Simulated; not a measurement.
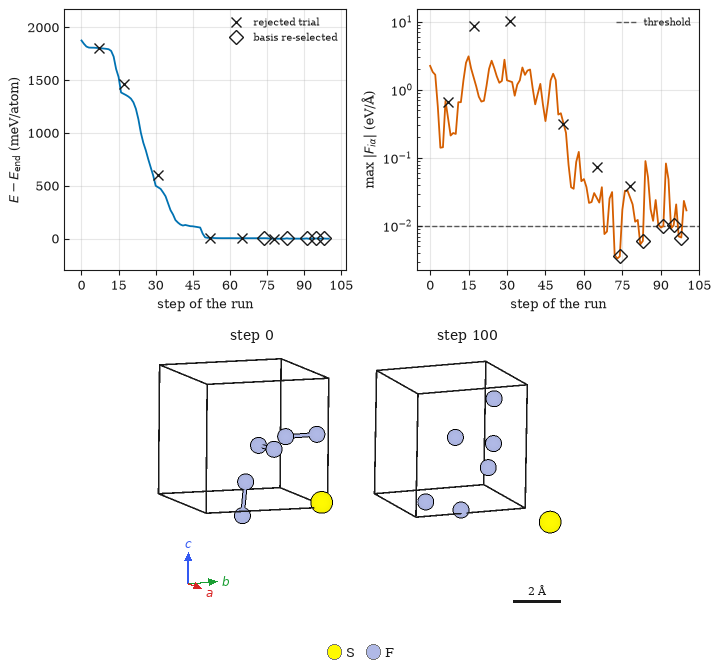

First and last geometry of a relaxation of a crystal of SF$_{6}$ (built on the CaB6-221 type type), with the history of the run. A ball-and-stick model of the cell of the calculation, seen slightly off an axis.

Case: shaken.

The calculation used DFT, PBEsol, plane waves, PAW. Set-up: plane-wave cutoff 420 eV; k-point mesh 4 × 4 × 4; occupations fermi dirac; smearing width 0.05 eV; no spin polarisation; cell and atoms relaxed; force threshold 0.01 eV/Å; at most 120 steps.

Question: Read the history and describe the run.

Answer: The run was cut off at its time limit before the relaxation converged, so the last structure is only a point on the way. After 89 accepted moves (100 points after the start) the energy has fallen by 1876 meV per atom. Largest force component: 2.3 eV/Å at the start, 0.017 eV/Å at the end. Pressure: −2.60 GPa at the start and 0.02 GPa at the end. The line search rejected the trial steps at points 7, 17, 31, 52, 65, 78 of the run, counted from 0. The SCF was repeated 5 times at an unchanged geometry on a basis and grid sized afresh for the cell, which shifted the energy by 3.7 meV per atom at most. The atom that moves furthest relative to the cell is an F atom (2.61 Å roughly along −c). Largest moves by element: F 2.61 Å, S 1.54 Å. The volume changes by −18.4 %, with a 5.729 → 5.428 Å (−5.3 %), b 5.677 → 5.172 Å (−8.9 %), c 5.688 → 5.402 Å (−5.0 %), α 90.7° → 87.8°, β 88.7° → 93.2°, γ 90.5° → 94.1°. Among the contacts that change: F–S 4.471 → 1.570 Å, F–S 4.290 → 1.569 Å, F–S 4.334 → 1.680 Å, F–S 3.913 → 1.672 Å. New near contacts form: F–S (3.91 → 1.67 Å), F–S (4.29 → 1.57 Å), F–S (4.33 → 1.68 Å), F–S (4.47 → 1.57 Å). The space group stays P1 (No. 1).

Limits of the set-up: without a dispersion correction the spacing of layers or molecules that only dispersion holds together is unreliable.

Run time: the PBEsol relaxation behind this (7 atoms in its input) was stopped at its time limit after 15 min of wall time on 4 threads of Intel Xeon at 2.5 GHz (Skylake/Cascade Lake), with a peak memory of 0.56 GiB. Command: `dft run input.yaml --threads 4 --pin off --max-ram 4608MiB --backend cpu --events-out ev --progress --plain --runs-dir out`. The host was shared, and the program was a development build.
